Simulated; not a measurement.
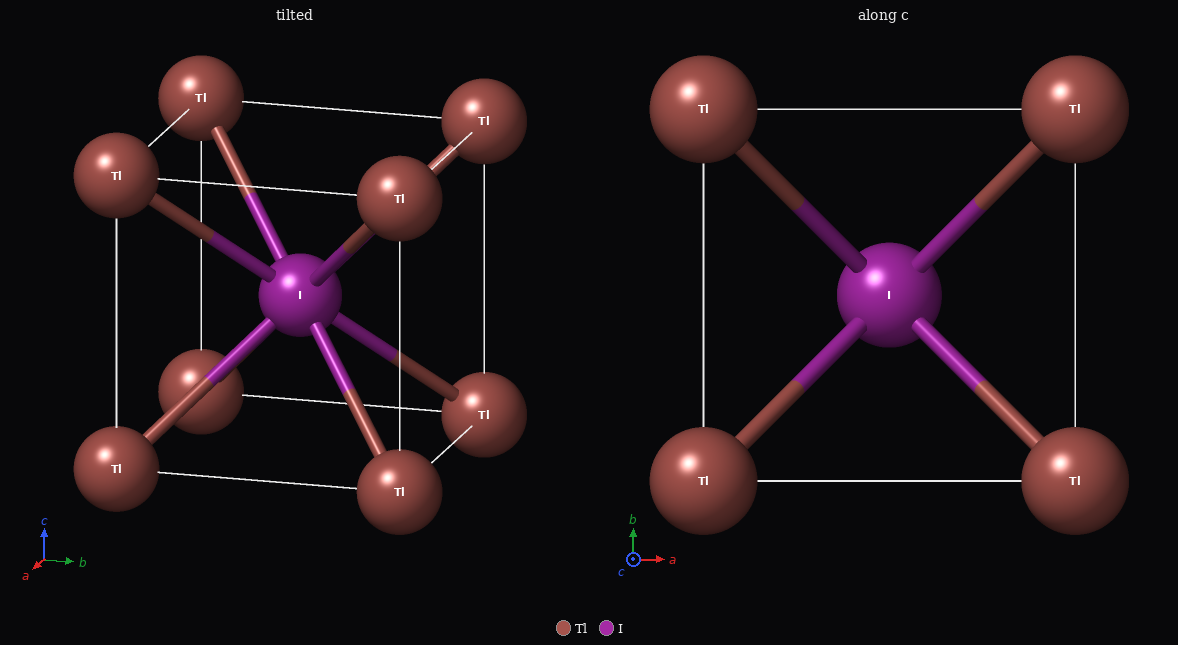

We look at a ball-and-stick model of the crystal slightly off an axis and along the c axis. The box is the conventional unit cell; atoms on or close to its faces, edges and corners are drawn wherever they repeat.

TlI, space group P4/mmm (No. 123), a = 4.111 Å, b = 4.111 Å, c = 4.244 Å, α = 90.00°, β = 90.00°, γ = 90.00°. Starting structure: a structure type filled with these elements by a generator (whether the compound takes this form wasn't checked). The cell was then strained or its atoms displaced on purpose. It went into a calculation with the program.

This one geometry was computed with an electronic-structure code (DFT, plane waves, PAW) at three levels of theory: HSE06, PBE and r2SCAN. It was relaxed with r2SCAN and then strained.

**How does the band gap change with the level of theory?**

PBE: a gap of 1.41 eV, indirect; r2SCAN: a gap of 1.73 eV, indirect; HSE06: a gap of 1.93 eV, indirect.

**Collect the results in a table.**

| level | cutoff (eV) | k-mesh of the run's cell | gap (eV) | pressure (GPa) |
| --- | --- | --- | --- | --- |
| HSE06 | 420 | 4×4×4 | 1.93 | 1.8 |
| PBE | 420 | 6×6×6 | 1.41 | 2.0 |
| r2SCAN | 500 | 6×6×6 | 1.73 | 1.5 |

Gaps are taken on the k-mesh, the band path or extra points of each run.

Wall times with 2 atoms in the input: PBE single point, 1.9 s; r2SCAN single point, 4.1 s; HSE06 single point, 34 s. They ran on 4 threads of Arm Neoverse N1. Launch command: `dft run input.yaml --threads 4 --pin off --max-ram 3686MiB --backend cpu --events-out ev --progress --plain --runs-dir out`. This isn't a like-for-like benchmark. The hosts were shared, so the times are rough. The program was a development build.
